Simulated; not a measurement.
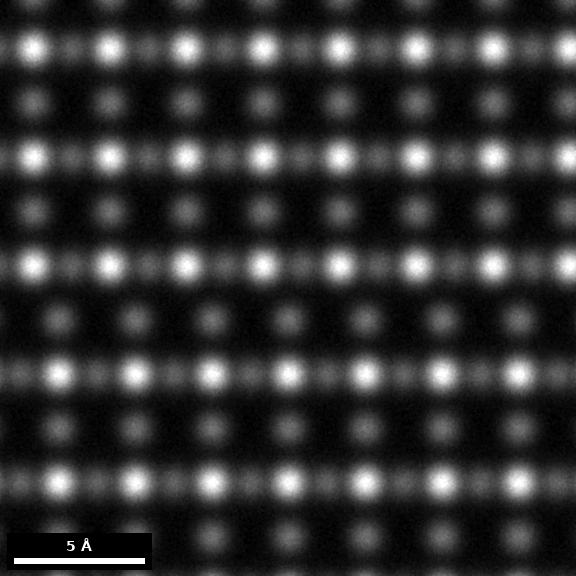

HAADF-like image of NaCoF3 (Pm-3m, No. 221) along [110]. The image is simulated as a sum over atoms of Z^1.8, blurred by a 0.94 Å probe (no channelling). The probe carries 15 % of its weight in a tail 2.5 times as wide. The display is stretched by a gamma of 0.8; percentages refer to the linear signal. Shot noise was added.

One planar defect was built into the perfect crystal by geometry alone, without relaxation. Host structure: the end point of a relaxation (final pressure about -12 GPa) with DFT, PAW plane waves, lda; the starting structure was generated, so it need not be a known form of this composition.

### Find the planar defect and say what kind it is.

A planar fault (a stacking fault or antiphase boundary) runs horizontally about 11 Å below the top edge. The part above it is shifted along the boundary by 2/3 of the 2.93 Å repeat of the rows (2.0 Å to the right, the same as 1.0 Å to the left); both parts keep the same orientation.

The run behind this (10 atoms in its input) took 55 s of wall time on 2 threads of Arm Neoverse V1. Command: `dft run input.yaml --threads 2 --pin off --max-ram 4096MiB --backend cpu --events-out ev --progress --plain --runs-dir out`. The host was shared with other jobs. The program was a development build.
